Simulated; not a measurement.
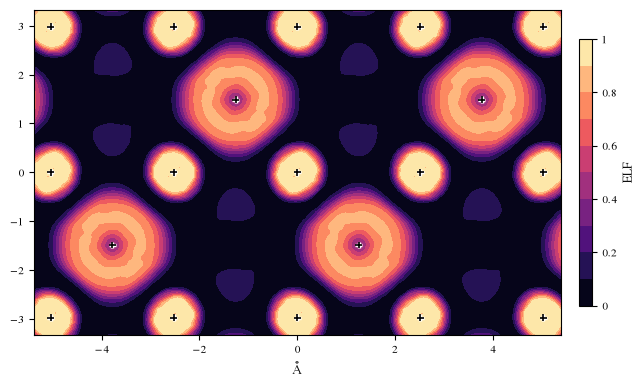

The ELF on a plane through atoms (crosses mark nuclei in the plane).

These are results of DFT PBE, scalar-relativistic, plane waves, PAW, not measurements.

Candidates:
A. BeS, a = 4.73 Å, b = 4.73 Å, c = 4.73 Å, α = 90.00°, β = 90.00°, γ = 90.00°. Space group F-43m; a structure generated by program, which may or may not match a known phase; changed on purpose from its base cell (volume × 0.91); computed pressure about 10 GPa in this cell.
B. LiF, a = 5.04 Å, b = 5.18 Å, c = 2.92 Å, α = 90.00°, β = 90.00°, γ = 90.00°. Space group Imma; a structure generated by program, which may or may not match a known phase.
C. LiAlF4, a = 5.82 Å, b = 5.82 Å, c = 9.51 Å, α = 90.00°, β = 90.00°, γ = 120.00°. Space group P6₃mc; a structure generated by program, which may or may not match a known phase.

Which system is this?

Answer. Candidate B: LiF on the (011̄) plane of the conventional cell, which holds Li and F. Li–F (1.95 Å): the ELF peaks at about 0.80 in the valence shell of F, 0.6 Å from its nucleus, and falls to about 0 next to Li (a largely ionic contact).

Wall-clock times: PBE single point (2 atoms), 1.1 s; PBE cell relaxation (2 runs, 4 to 12 atoms), 17 s to 2.4 min each. They ran on one thread of Arm Neoverse V1. Each time covers all that its run computed. The hosts were shared, and the program was a development build.
